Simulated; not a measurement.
System: Be, space group Fd-3m (No. 227).

Starting cell:
```
Be
1.0
     0.00000    2.48573    2.48573
     2.48573    0.00000    2.48573
     2.48573    2.48573    0.00000
Be
2
Cartesian
  0.6214 0.6214 0.6214
  4.3500 4.3500 4.3500
```

Method: plane-wave DFT, scalar-relativistic PAW made under PBE with cores redone for the functional, no dispersion; the given relaxed cell is scaled uniformly, energy at zero smearing counts from the unscaled cell, pressure at the given Fermi-Dirac smearing is positive in compression. Level: BLYP, no spin polarisation.

```
       setting     value
   wave cutoff    420 eV
smearing width    0.1 eV
        k mesh  12×12×12
```

V(given) is 15.36 Å³/atom.

What does the calculation give for the energy change per atom against V/V(given)? The V/V(given) takes the values 0.88, 0.92, 0.96, 1.00, 1.04, 1.08, 1.12.

A third-order Birch–Murnaghan fit gives V0 = 15.35 Å³/atom, B0 = 38.6 GPa and B′ = 3.4. The energy change per atom is 31.93 meV at V/V(given) 0.88 and 22.67 meV at 1.12; the lowest computed point is at V/V(given) 1.00 (0.00 meV), and no other minimum shows.

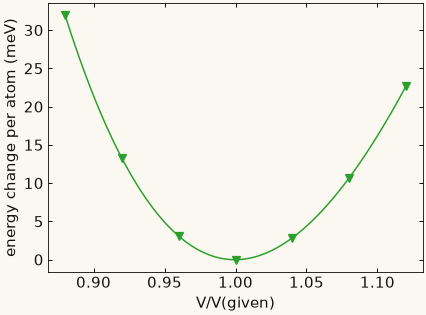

Cost: 7 timed runs behind this (BLYP equation of state; inputs of 2 atoms) needed 0.59 to 0.85 s of wall time each (median 0.62 s), on 2 threads (processor not recorded). The program was a development build.
